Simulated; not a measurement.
Consider MoSe.

The calculation's input:

```
crystal:
  lattice:
    - [3.107232486, 0.0, 0.0]
    - [0.0, 3.107232486, 0.0]
    - [0.0, 0.0, 3.107232486]
  atoms:
    - { symbol: Mo, position: [0.0, 0.0, 0.0], spin: 3.5 }
    - { symbol: Se, position: [0.5, 0.5, 0.5] }
basis:
  ecutwfc: 420
kpoints:
  mp_grid: { grid: [14, 14, 14] }
hamiltonian:
  xc: pbesol
  hubbard: { sites: [{ species: Mo, l: d, u_eff: 3.0 }] }
scf:
  occupations: { method: gaussian, width: 0.05 }
output:
  forces: true
  stress: true
  eigenvalues: true
  populations: true
  write_density: true
  write_potential: true
  elf: true
  volumetric_format: npy
magnetization:
  spin_polarized: true
```

Command:

```sh
dft run input.yaml --threads 1 --pin off --max-ram 2560MiB --backend cpu --events-out ev --progress --plain --runs-dir out
```

Below, planes, directions and counts refer to the conventional cell (a = 3.11 Å, b = 3.11 Å, c = 3.11 Å, α = 90.00°, β = 90.00°, γ = 90.00°).

Space group Pm-3m; started from the CsCl (B2) prototype, which need not be the ambient phase; computed pressure about 10 GPa in this cell; Hubbard U of 3 eV on Mo d only; spin-polarised.

Theory: DFT PBEsol+U, scalar-relativistic, plane waves, PAW.

What will maps of the valence pseudo-density, electron localisation function and spin density show?

Mo–Se (2.69 Å): ρ is about 0.37 e/Å³ halfway; the ELF is about 0.35 at the midpoint.
The largest spin moments sit on Mo: +1.2 μB in one cell of 2 atoms, with smaller moments on other sites: Se (up to −0.10 μB): parallel main moments, as they must be, since the calculation's own cell holds one magnetic site. The cell of the calculation (2 atoms) carries 1.3 μB of net spin moment.

Metal or insulator at this level of theory?

It has no gap at the Fermi level in this calculation; for some compounds with open d or f shells that is a failure of the functional, or of the magnetic order tried, and not a property.

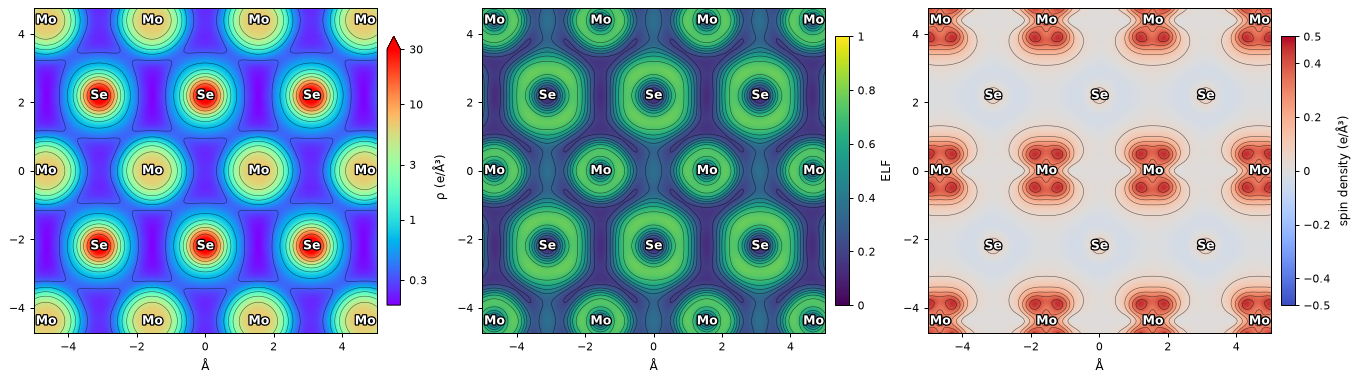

Computed valence pseudo-density, electron localisation function and spin density on the (101) plane of the conventional cell, in this order. 

The PBEsol+U single point behind this (2 atoms in its input) needed 3.2 min of wall time on one thread of Intel Xeon 6975P-C (Granite Rapids), with a peak memory of 2.1 GiB. The host was shared with other jobs. The program was a development build.
